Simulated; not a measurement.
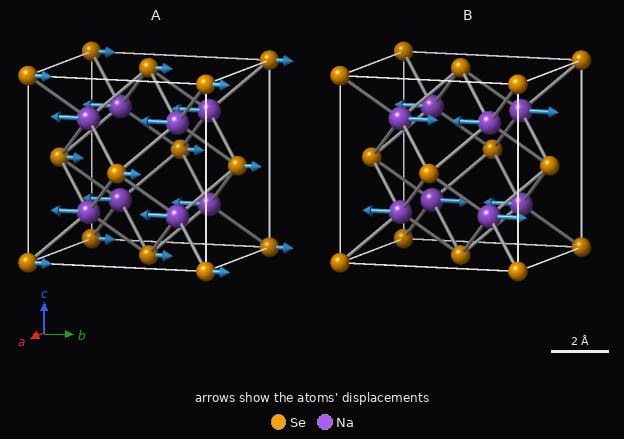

Modes of crystalline Na2Se (a generated structure) at a fixed volume, space group Fm-3m (No. 225), at the zone centre (one member of each degenerate set). The blue arrows give the relative displacements of the atoms. A ball-and-stick model of the conventional cell (4 times the calculation's cell), seen slightly off an axis. Lengths and directions refer to the drawn axes.

Level of theory: DFT PBE, scalar-relativistic, plane waves, PAW.

Frequencies are those without the non-analytic (LO–TO) term.

**Which are infrared-active and which Raman-active?**

A is T₁u, infrared-active by symmetry (166 cm⁻¹). B is T₂g, Raman-active by symmetry (182 cm⁻¹). The crystal has a centre of inversion, so no mode is both.

Timing: the PBE phonon run behind this took 3.9 min of wall time on one thread (processor not recorded). The program was a development build.
